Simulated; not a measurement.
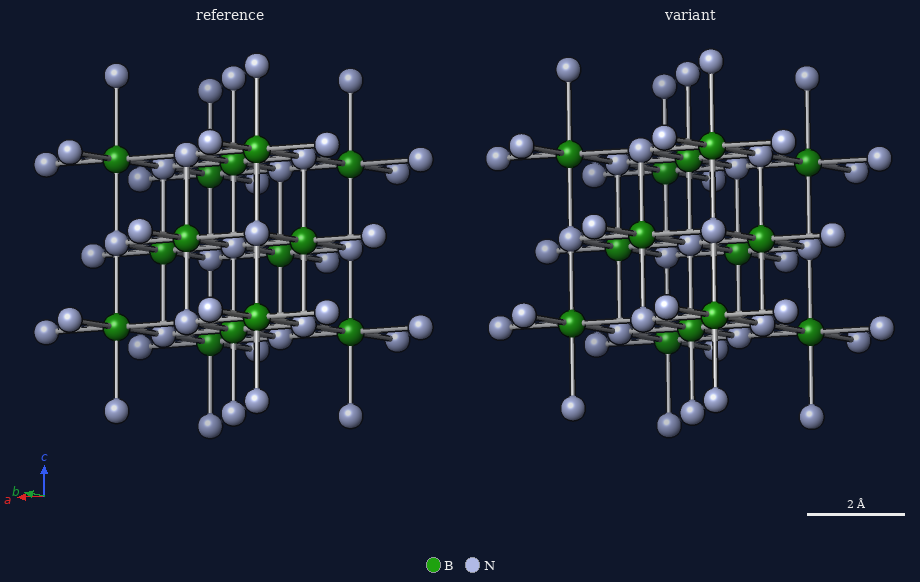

Left: solid BN (built on the rocksalt type) at its r2SCAN-relaxed geometry. Right: the same structure after one change, at the same scale. The picture is a ball-and-stick view of the conventional cell (4 times the calculation's cell), seen from a free direction. Lengths and directions refer to the drawn axes.

All numbers below come from DFT, PBE, plane waves, PAW. Set-up: plane-wave cutoff 420 eV; k-point mesh 12 × 12 × 12; occupations fermi dirac; smearing width 0.02 eV; no spin polarisation.

> Which change leads from the left to the right?

The cell is strained by +3.0 % along [1 1 1] and none across it (volume +3.0 %). The atoms were relaxed with r2SCAN under that strain, and this is a single point on that geometry.

> How do the computed properties respond?

It costs 13.8 meV per atom. The pressure goes from 3.9 to −6.9 GPa. The principal stresses (compression positive) are −30.9 GPa along [1 1 1] and 5.1 GPa across it. All forces vanish by symmetry. Near-neighbour distances before and after: B–N 1.746 → 1.763 Å. The space group (tolerance 0.01 Å) goes from Fm-3m (No. 225) to R-3m (No. 166).

Time and hardware: of two timed runs behind this (PBE single point; inputs of 2 atoms), the shorter took 0.71 s of wall time and the longer 1.3 s, on 4 threads of Arm Neoverse N1. Launch command: `dft run input.yaml --threads 4 --pin off --max-ram 4608MiB --backend cpu --events-out ev --progress --plain --runs-dir out`. The hosts were shared, and the program was a development build.
